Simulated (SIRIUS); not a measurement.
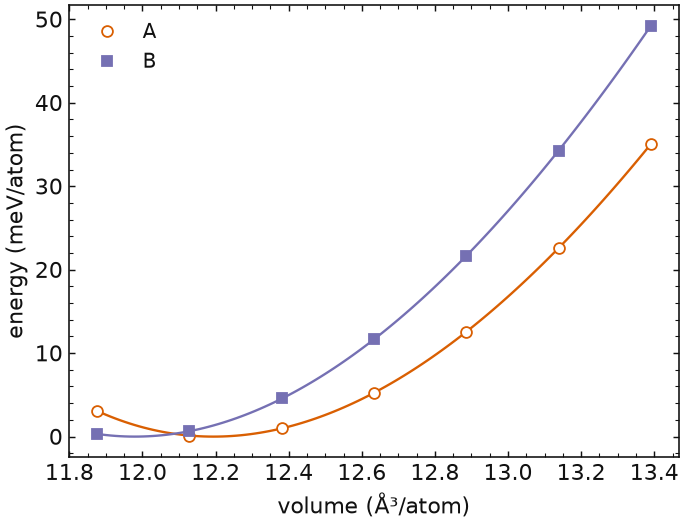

The figure compares two calculations of the energy against volume, each curve from its own zero. The first is for BAs, space group Pm-3m (No. 221) (cell built by us, not taken from a database).

The cell holds 2 atoms.

Calculation (SIRIUS 7.12.0): all-electron LAPW DFT, no spin polarisation; energies at scaled volumes of the given cell, shape and fractions fixed, counted from the fit's minimum, third-order Birch-Murnaghan fit. Level: PBEsol.

```tsv
setting	value
k mesh	9×9×9
occupations	Fermi–Dirac
smearing width	0.05 eV
potentials	all electron FP LAPW
program settings	basis apw+lo standard, gk cutoff 3.71 1/bohr, pw cutoff 20 1/bohr
```

In the second, the level changes from PBEsol to LDA.

Q: Which of A and B is the second calculation, and what did the change do?

A: B. The equilibrium volume falls from 12.19 to 11.98 Å³/atom (−1.7 %) and the bulk modulus hardly changes (113 and 114 GPa).

V0 and the bulk modulus come from third-order Birch–Murnaghan fits.

Wall-clock times with 2 atoms in the input: LDA equation of state, 3.1 min; PBEsol equation of state, 3.4 min. They ran on one thread of Arm Neoverse V2. The times give a sense of scale, and aren't a controlled comparison. The hosts were shared with other jobs, which can slow a run.
